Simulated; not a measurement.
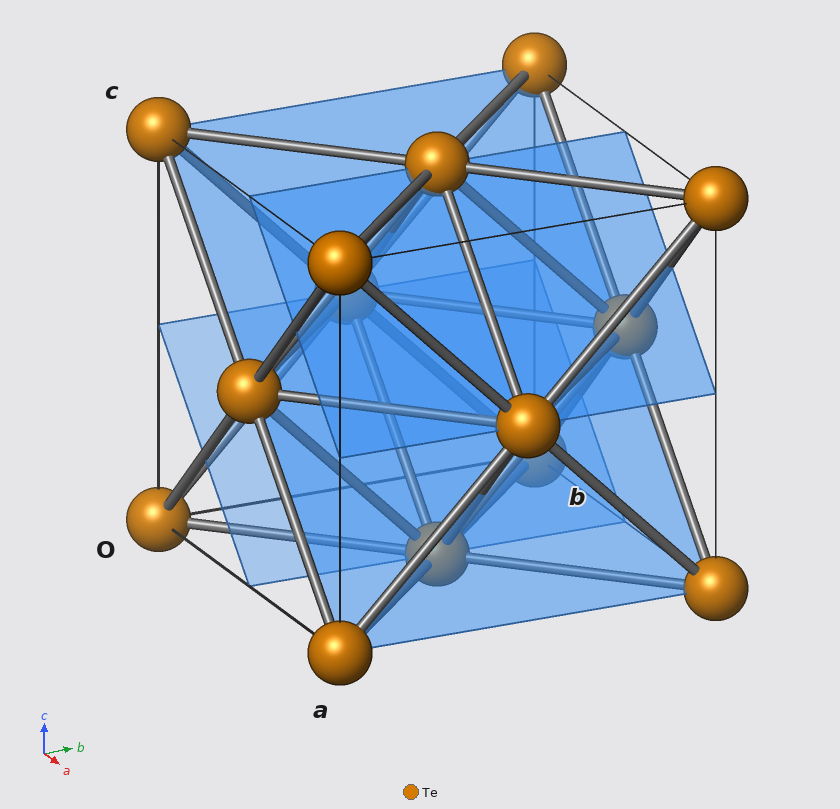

Crystal: Te, the input geometry of an electronic-structure calculation (not necessarily at equilibrium); the starting structure was generated, so it need not be a known form of this composition. Every member of one family of equally spaced planes, hx + ky + lz = a whole number, that cuts the unit cell is shaded (one member passes through the origin O, touching the cell only at an edge or corner). Symmetry computed with spglib at a tolerance of 0.002 Å; standard conventional cell.

a = 4.868 Å, b = 4.868 Å, c = 4.868 Å, α = 90.00°, β = 90.00°, γ = 90.00°.

**Which (hkl) family is drawn?**

(2 0 2); the opposite sign names the same planes. The member next to the origin meets the axes a at 1/2, b never, c at 1/2.

**What is the spacing?**

d = 1.721 Å.

**Which atoms of the cell lie in these planes (within 0.03 Å)?**

all 4 Te.

Run time: the calculation behind this took 0.82 s on 2 threads of Intel Xeon 6975P-C (Granite Rapids). The host was shared, so the time is rough. The program was a development build.
